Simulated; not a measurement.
TiSe

Input file:

```
crystal:
  lattice:
    - [0.0, 3.0821774946, 3.0821774946]
    - [3.0821774946, 0.0, 3.0821774946]
    - [3.0821774946, 3.0821774946, 0.0]
  atoms:
    - { symbol: Ti, position: [0.0, 0.0, 0.0] }
    - { symbol: Se, position: [0.25, 0.25, 0.25] }
hamiltonian:
  xc: pbe
  pseudopotentials: { kind: paw }
kpoints:
  mp_grid: { grid: [8, 8, 8] }
scf:
  occupations: { method: fermi_dirac, width: 0.05 }
output:
  forces: true
  stress: true
  eigenvalues: true
  write_density: true
  write_potential: true
  elf: true
  volumetric_format: npy
```

Launched as:

```sh
dft run input.yaml --threads 2 --pin off --max-ram 5632MiB --backend cpu --events-out ev --progress --plain --runs-dir out
```

Below, planes, directions and counts refer to the conventional cell (a = 6.16 Å, b = 6.16 Å, c = 6.16 Å, α = 90.00°, β = 90.00°, γ = 90.00°).

Space group F-43m; a generated structure, not necessarily the stable one; built by placing these elements on a known structure type; computed pressure about −9 GPa in this cell.

Theory: Kohn-Sham DFT of a periodic cell, PBE, built-in PAW.

**What will maps of the valence pseudo-density and electron localisation function show?**

Ti–Se (2.67 Å): the density is about 0.35 e/Å³ at the midpoint; the ELF is about 0.55 at the midpoint.

**Does the calculation make it a metal, or give it a gap?**

It has no gap at the Fermi level in this calculation; for some compounds with open d or f shells that is a failure of the functional, or of the magnetic order tried, and not a property.

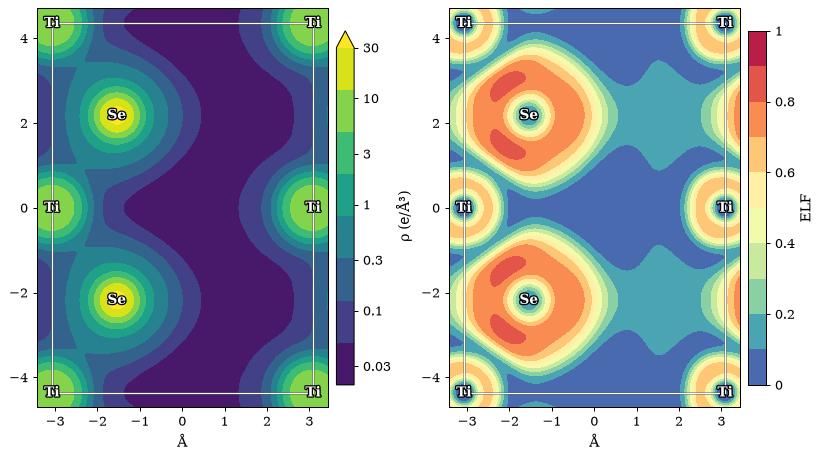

Computed valence pseudo-density and electron localisation function on the (101) plane of the conventional cell, in this order. 
